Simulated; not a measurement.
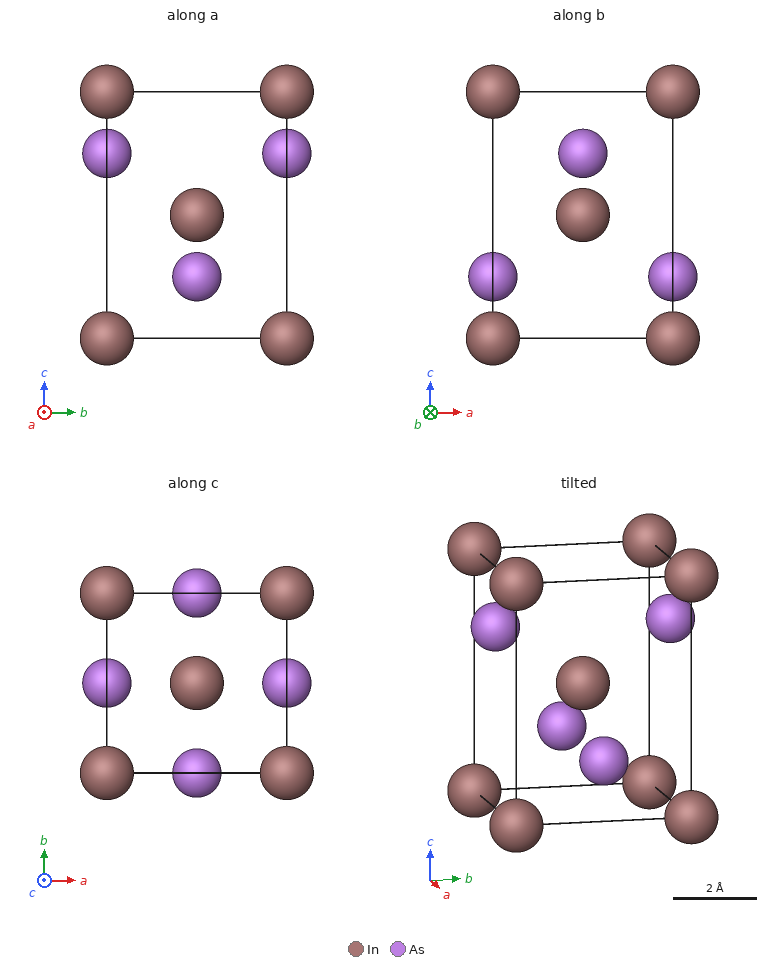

An orthographic spheres-only view of the structure, along the a axis, along the b axis, along the c axis and slightly off an axis. Atoms at the boundary of the conventional unit cell (the box) are drawn once for each face, edge or corner they touch.

Lattice parameters: a = 4.385 Å, b = 4.385 Å, c = 6.009 Å, α = 90.00°, β = 90.00°, γ = 90.00°. Put a along x and b in the xy plane.

Q: Put the structure into a POSCAR file.

A:
```
In As
1.0
     4.385    0.000    0.000
     0.000    4.385    0.000
     0.000    0.000    6.009
In As
2 2
Direct
  0.0000 0.0000 0.0000
  0.5000 0.5000 0.5000
  0.0000 0.5000 0.2500
  0.5000 0.0000 0.7500
```

The model was built from a structure type filled with these elements by a generator (whether the compound takes this form wasn't checked). The cell was then strained or its atoms displaced on purpose. The program was used for an electronic-structure calculation on it.

Time and hardware: the r2SCAN single point behind this (2 atoms in its input) took 8.5 s on 4 threads of Intel Xeon at 2.5 GHz (Skylake/Cascade Lake), with a peak memory of 0.57 GiB. The host was shared, and the program was a development build.
